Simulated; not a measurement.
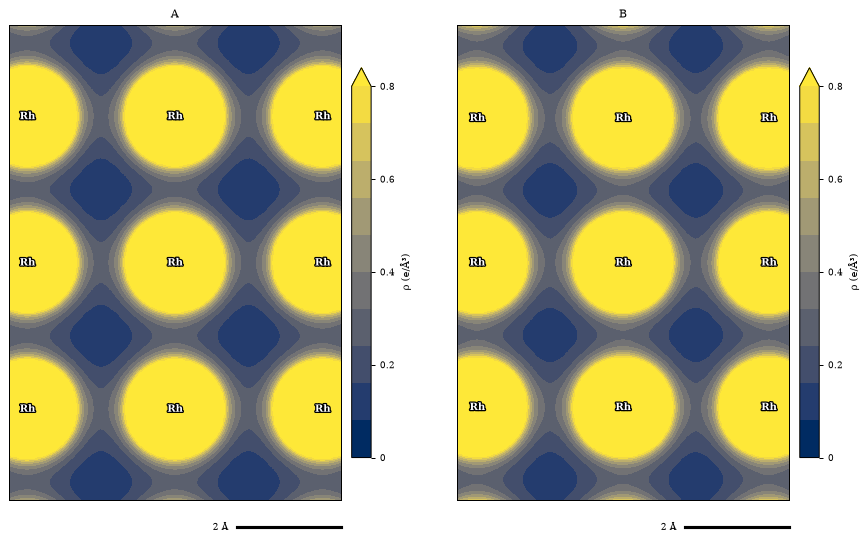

Rh. The valence charge density (pseudo) of two cells that differ in size, on the (11̄0) plane of each (indices in the axes of the calculation cell), at one length scale and on one colour scale: A has 16.9 Å³ an atom and B 16.3.

The calculation used an electronic-structure code, DFT, RPBE, plane waves (420 eV) with PAW, scalar-relativistic.

In a PAW calculation such maps are meaningful between the atoms, not at the nuclei.

The larger cell:

```
Rh
1.0
    -2.79719    3.21852    1.37302
     3.21852   -2.79719    1.37302
     1.95885    1.95885   -0.60136
Rh
2
Direct
  0.01022 0.98978 0.00000
  0.73978 0.26022 0.50000
```

The smaller cell: a = 4.426 Å, b = 4.426 Å, c = 2.801 Å, α = 90.00°, β = 90.00°, γ = 143.44°.

Question: What does the compression do to the bonding and the properties?

Answer: From the larger cell to the smaller, one Rh–Rh contact goes from 2.81 to 2.78 Å, and the density at its midpoint from 0.29 to 0.31 e/Å³; the pressure goes from −18 to −13 GPa.

Cost: of two timed runs behind this (RPBE equation of state; inputs of 2 atoms), the shorter took 37 s of wall time and the longer 41 s, on 2 threads (processor not recorded). The program was a development build.
